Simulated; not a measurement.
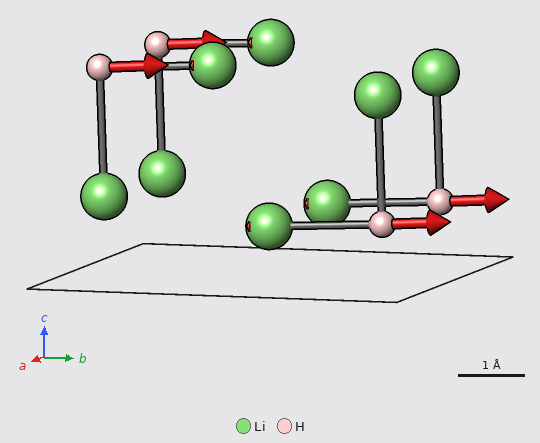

Normal modes of a free-standing layer of Li$_{2}$H (a generated structure), space group P2₁/m (No. 11), at the zone centre. The optical levels lie at 56, 108, 211, 217, 266, 300, 315, 356, 390, 624, 715, 945, 981, 1038, 1084 cm⁻¹. One mode is drawn. The red arrows are the displacements of the atoms (eigenvector over the root of the mass), of arbitrary overall length and sign. A ball-and-stick model of the 2 × 1 repeat of the cell, outlined in the plane, without the vacuum, seen slightly off an axis.

Theory: DFT PBE, scalar-relativistic, plane waves, PAW. (plane-wave cutoff 420 eV; k-point mesh 12 × 6 × 1; occupations fermi dirac; smearing width 0.15 eV; no spin polarisation)

The frequencies depend somewhat on the k-mesh and the smearing.

To which level does it belong?

The level at 1038 cm⁻¹. This is the B_u mode, optical level 14 of 15, counted from below, infrared-active by symmetry. The H sublattice moves against the Li sublattice, roughly along b of the drawn cell; it stretches short H–Li bonds (1.80 Å); the kinetic energy is shared as H 93 %, Li 7 %. In this calculation the crystal has no gap, so free carriers would screen its infrared response.

The PBE phonon run behind this needed 7.5 min of wall time on one thread of Arm Neoverse N1, with a peak memory of 1.1 GiB. The command was `dft run input.yaml --threads 1 --pin off --max-ram 2048MiB --backend cpu --events-out ev --progress --plain --runs-dir out`. The host was shared with other jobs. The program was a development build.
